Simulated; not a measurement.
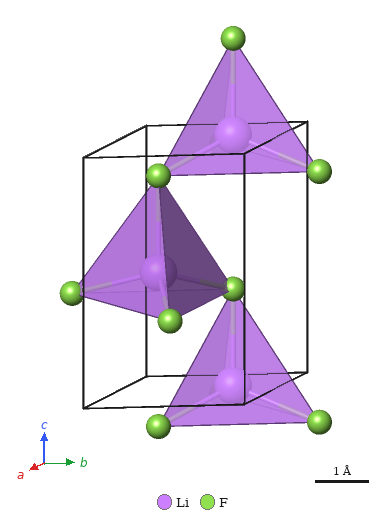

Shown here is a polyhedral view of the crystal, taken slightly off an axis. The conventional unit cell is outlined; an atom on or near a face, edge or corner is repeated at each equivalent position. Some atoms of the next cells are drawn as well.

LiF, wurtzite, space group P6_3mc (No. 186), a = 3.081 Å, b = 3.081 Å, c = 4.874 Å, α = 90.00°, β = 90.00°, γ = 120.00°. Its origin is a structure type filled with these elements by a generator (whether the compound takes this form wasn't checked). The cell was then strained or its atoms displaced on purpose. A calculation with the program used it as input.

This one geometry was computed with an electronic-structure code (DFT, plane waves, PAW) at three levels of theory: HSE06, r2SCAN and PBE. It was relaxed with r2SCAN and then strained.

Q: Which level gives the highest pressure at this volume, and what does that say about its equilibrium volume?

A: Highest: PBE (1.9 GPa), which points to the largest equilibrium volume. Lowest, with the smallest volume: r2SCAN (-0.9 GPa). Levels within 0.5 GPa of each other can't be told apart.

Q: How does the band gap change with the level of theory?

A: PBE: a gap of 7.80 eV, direct; r2SCAN: a gap of 8.53 eV, direct; HSE06: a gap of 9.97 eV, direct.

Q: Collect the results in a table.

A:
| level | cutoff (eV) | k-mesh of the run's cell | gap (eV) | pressure (GPa) |
| --- | --- | --- | --- | --- |
| HSE06 | 420 | 6×6×4 | 9.97 | -0.1 |
| r2SCAN | 500 | 12×12×6 | 8.53 | -0.9 |
| PBE | 420 | 12×12×6 | 7.80 | 1.9 |

Gaps are taken on the k-mesh, the band path or extra points of each run.

Wall time of the runs with 4 atoms in the input: PBE single point, 3.2 s; r2SCAN single point, 5.8 s; HSE06 single point, 62 s. They ran on 4 threads (processor not recorded). Launch command: `dft run input.yaml --threads 4 --pin off --max-ram 3686MiB --backend cpu --events-out ev --progress --plain --runs-dir out`. Each time covers all that its run computed. The program was a development build.
